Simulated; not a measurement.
**What a change does: band-structure calculation on BeS**

System: BeS (F-43m, 2 atoms in the cell).
Method of the first run: DFT, r2SCAN, plane waves, PAW, no spin polarisation.

The structure was built on a prototype by a generator. The geometry comes from this level: r2SCAN (a point of a series of strains). Text and figures count atoms from 1; the logs count them from 0 in places.

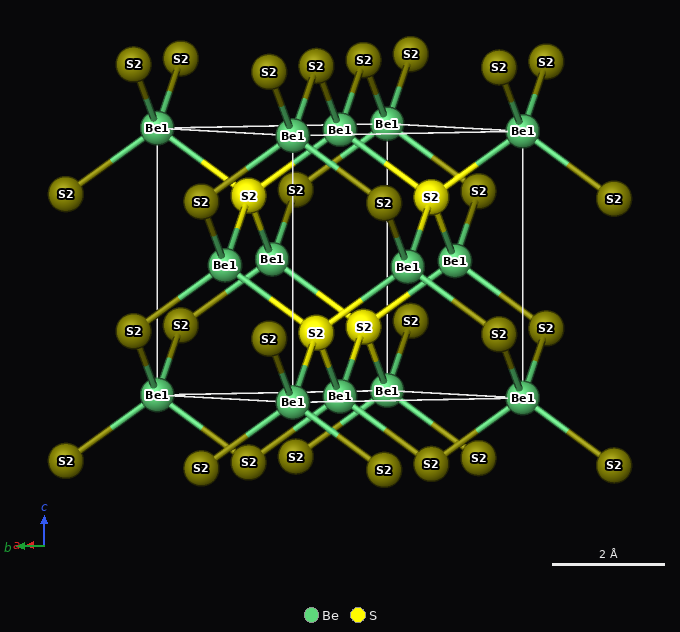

Fig. 1: The input geometry (ball-and-stick view of the cell 4 times as large as that of the calculation, set on its symmetry axes, seen at an oblique angle; neighbours outside the cell are drawn fainter; atoms are numbered from 1 in the order of the input).

## Input file, the first run
```yaml
crystal:
  lattice:
    - [0.0, 2.3951139, 2.3951139]
    - [2.3951139, 0.0, 2.3951139]
    - [2.3951139, 2.3951139, 0.0]
  atoms:
    - { symbol: Be, position: [0.0, 0.0, 0.0] }
    - { symbol: S, position: [0.25, 0.25, 0.25] }
kpoints:
  mp_grid: { grid: [10, 10, 10] }
  band_path:
    path:
      - [0.0, 0.0, 0.0]
      - [-0.5, -0.5, 0.0]
      - [-0.375, -0.375, 0.25]
      - [-0.375, 0.0, 0.375]
      - [0.0, 0.0, 0.5]
      - [-0.5, -0.25, 0.25]
      - [-0.0375, 0.0, 0.0375]
      - [0.0, 0.5, 0.5]
    npoints: 1
hamiltonian:
  xc: r2scan
scf:
  occupations: { method: fixed }
  n_extra_bands: 4
output:
  forces: true
  stress: true
  eigenvalues: true
  write_density: true
  write_potential: true
  elf: true
  volumetric_format: npy
```

Launched with:
```bash
dft run input.yaml --threads 4 --pin off --max-ram 3686MiB --backend cpu --events-out ev --progress --plain --runs-dir out
```

Hardware: 4 threads of Arm Neoverse N1, 98 GiB of memory available, shared host.

## Output, shortened to warnings, some set-up lines, iterations and results (the first run)
```
Basis set: ecut = 500 eV, 725 PW (Γ), exchange–correlation on 100×100×100 points (64 copies of the dense FFT grid, shifted against one another)
Symmetry: 24 space group operations
k-points: 47 of 1000 (time reversal used)
Initial density: superposition of atomic densities (neutral atoms: chi_scale 0, normalization atom), corrected by the library's trained network
[...]
SCF iter   1: F=—  HF=-1001.497422 eV  |F-HF|=—  |Δ(HF+E_count)|=         —  Δρ=4.88e-3  dr2=5.31e-3  dr2_τ=3.35e-2  ethr=1.77e-3  ⟨swp⟩=4.4  Hψ=2713  notcnv=0  defer=72
SCF iter   2: F=—  HF=-1001.574228 eV  |F-HF|=—  |Δ(HF+E_count)|=   7.68e-2  Δρ=3.16e-3  dr2=2.14e-3  dr2_τ=3.07e-5  ethr=6.64e-5  ⟨swp⟩=2.1  Hψ=1050  notcnv=0  defer=84
SCF iter   3: F=—  HF=-1001.574917 eV  |F-HF|=—  |Δ(HF+E_count)|=   6.90e-4  Δρ=1.47e-3  dr2=8.48e-4  dr2_τ=3.58e-5  ethr=2.67e-5  ⟨swp⟩=2.0  Hψ=661  notcnv=0  defer=87
SCF iter   4: F=—  HF=-1001.574891 eV  |F-HF|=—  |Δ(HF+E_count)|=   2.67e-5  Δρ=3.75e-4  dr2=5.49e-5  dr2_τ=5.77e-7  ethr=1.06e-5  ⟨swp⟩=2.8  Hψ=647  notcnv=0  defer=87
SCF iter   5: F=—  HF=-1001.574898 eV  |F-HF|=—  |Δ(HF+E_count)|=   6.97e-6  Δρ=1.77e-5  dr2=5.05e-8  dr2_τ=4.32e-9  ethr=6.86e-7  ⟨swp⟩=2.0  Hψ=545  notcnv=0  defer=78
SCF iter   6: F=-1001.574898 eV  HF=-1001.574898 eV  |F-HF|=9.62e-11  |Δ(HF+E_count)|=   1.41e-7  Δρ=2.54e-6  dr2=1.15e-9  dr2_τ=1.52e-10  ethr=6.31e-10  ⟨swp⟩=8.2  Hψ=2932  …
SCF 1 converged in 6 iterations: F = -1001.574898 eV  dr2 = 1.15e-9
NSCF: frozen V_eff on 8 k-points
SCF converged after 6 iterations
Free energy (F): -1001.574898 eV
Harris-Foulkes:  -1001.574898 eV  (|F-HF|=9.62e-11)
Internal energy: -1001.574898 eV  (E = F + TS)
E sigma→0 (E₀):  -1001.574898 eV
Fermi energy:    5.570218 eV
--- Per-component energies (eV) ---
  E_band       = 0.675107
  E_kinetic    = 129.438842
  E_local      = -111.175554  (includes V_loc(G=0)·N_el)
  E_nonlocal   = 32.516504
  E_hartree    = 34.640834
  E_xc         = -111.781193
  E_vxc        = -118.213505  (∫ρ·V_xc dr)
  E_paw        = -670.518528  (= ΣΔE_a)
  E_vpaw       = -6.495949  (= ΣTr[D̂ρ^β])
  E_aug_tail   = 0.000001  (compensation charges beyond the density's cutoff)
  E_vtau       = 5.323349  (kinetic-family band-sum trace: ∫τ·v_τ [+ j·A + Jᵃ·Aᵃ] dr)
  E_ewald      = -304.574011
  E_core_change = -0.121794  (= ΣΔE_core)
  E_smearing   = -0.000000  (= −TS)
  E_closure    = 0.000000  (closes the sum)
  Σ components = -1001.574898   (vs F -1001.574898, Δ=0.00e0)
--- Forces (eV/Å), atoms counted from 1 ---
  atom   1  Be     0.00000000    -0.00000000     0.00000000
  atom   2  S      0.00000000    -0.00000000    -0.00000000
  max |Σ_I F_I| component: 3.52e-16 eV/Å
--- Stress (GPa, compression-positive) ---
        5.198405      -0.000000      -0.000000
        0.000000       5.198405       0.000000
       -0.000000       0.000000       5.198405
  P = ⅓ Tr σ = 5.1984 GPa (51.984 kbar)
```

For the second run the input was changed thus:
```diff
-  xc: r2scan
+  xc: pbe
-  occupations: { method: fixed }
+  occupations: { method: fermi_dirac, width: 0.02 }
```

Predict how the results change.

The total energies belong to different methods, so their difference says nothing on which is more stable or more accurate. The gap on the mesh goes from 3.48 to 3.02 eV. The pressure goes from 5.20 to 5.48 GPa. The functional changes from r2SCAN to PBE. The number of SCF iterations is the same. The default cutoff goes from 500 to 420 eV with the change. The plane waves at Γ go from 725 to 537.

## Output, shortened to warnings, some set-up lines, iterations and results (the second run)
```
Basis set: ecut = 420 eV, 537 PW (Γ), exchange–correlation on 48×48×48 points (8 copies of the dense FFT grid, shifted against one another)
Symmetry: 24 space group operations
k-points: 47 of 1000 (time reversal used)
Initial density: superposition of atomic densities (neutral atoms: chi_scale 0, normalization atom), corrected by the library's trained network
[...]
SCF iter   1: F=—  HF=-996.941519 eV  |F-HF|=—  |Δ(HF+E_count)|=         —  Δρ=9.63e-4  dr2=2.74e-4  ethr=1.77e-3  ⟨swp⟩=5.4  Hψ=3129  notcnv=0
SCF iter   2: F=—  HF=-996.940920 eV  |F-HF|=—  |Δ(HF+E_count)|=   6.00e-4  Δρ=4.84e-4  dr2=5.98e-5  ethr=3.43e-6  ⟨swp⟩=2.3  Hψ=1055  notcnv=0
SCF iter   3: F=—  HF=-996.940960 eV  |F-HF|=—  |Δ(HF+E_count)|=   4.08e-5  Δρ=1.72e-4  dr2=4.08e-6  ethr=7.48e-7  ⟨swp⟩=2.0  Hψ=517  notcnv=0
SCF iter   4: F=—  HF=-996.940992 eV  |F-HF|=—  |Δ(HF+E_count)|=   3.14e-5  Δρ=5.09e-5  dr2=5.24e-7  ethr=5.10e-8  ⟨swp⟩=2.5  Hψ=554  notcnv=0
SCF iter   5: F=-996.940994 eV  HF=-996.940994 eV  |F-HF|=5.85e-9  |Δ(HF+E_count)|=   1.91e-6  Δρ=3.50e-6  dr2=2.36e-9  ethr=6.55e-9  ⟨swp⟩=2.3  Hψ=559  notcnv=0
SCF iter   6: F=-996.940994 eV  HF=-996.940994 eV  |F-HF|=5.02e-11  |Δ(HF+E_count)|=   7.35e-9  Δρ=3.46e-7  dr2=1.69e-11  ethr=2.94e-11  ⟨swp⟩=4.9  Hψ=1750  notcnv=0
SCF 1 converged in 6 iterations: F = -996.940994 eV  dr2 = 1.69e-11
NSCF: frozen V_eff on 8 k-points
SCF converged after 6 iterations
Free energy (F): -996.940994 eV
Harris-Foulkes:  -996.940994 eV  (|F-HF|=5.02e-11)
Internal energy: -996.940994 eV  (E = F + TS)
E sigma→0 (E₀):  -996.940994 eV
Fermi energy:    7.288007 eV
--- Per-component energies (eV) ---
  E_band       = 3.915060
  E_kinetic    = 129.559077
  E_local      = -111.498723  (includes V_loc(G=0)·N_el)
  E_nonlocal   = 32.949229
  E_hartree    = 34.403909
  E_xc         = -117.760645
  E_vxc        = -109.425490  (∫ρ·V_xc dr)
  E_paw        = -660.019831  (= ΣΔE_a)
  E_vpaw       = -6.476835  (= ΣTr[D̂ρ^β])
  E_aug_tail   = 0.000001  (compensation charges beyond the density's cutoff)
  E_ewald      = -304.574011
  E_smearing   = -0.000000  (= −TS)
  E_closure    = 0.000000  (closes the sum)
  Σ components = -996.940994   (vs F -996.940994, Δ=0.00e0)
--- Forces (eV/Å), atoms counted from 1 ---
  atom   1  Be     0.00000000    -0.00000000     0.00000000
  atom   2  S      0.00000000    -0.00000000    -0.00000000
  max |Σ_I F_I| component: 3.59e-16 eV/Å
--- Stress (GPa, compression-positive) ---
        5.478451       0.000000      -0.000000
        0.000000       5.478451       0.000000
       -0.000000       0.000000       5.478451
  P = ⅓ Tr σ = 5.4785 GPa (54.785 kbar)
```

## The two runs side by side

```csv
quantity,the first run,the second run
outcome,converged,converged
free energy per atom (eV),−500.7874,−498.4705
gap on the mesh (eV),3.48,3.02
pressure (GPa),5.20,5.48
largest force (eV/Å),0.000,0.000
SCF iterations,6,6
irreducible k-points,47,47
plane waves at Γ,725,537
wall time (shared host),2.5 s,1.1 s
```

For the first run: The cell is under a pressure of 5.2 GPa at this level, so it is not at its volume of zero pressure. For the second run: The cell is under a pressure of 5.5 GPa at this level, so it is not at its volume of zero pressure.
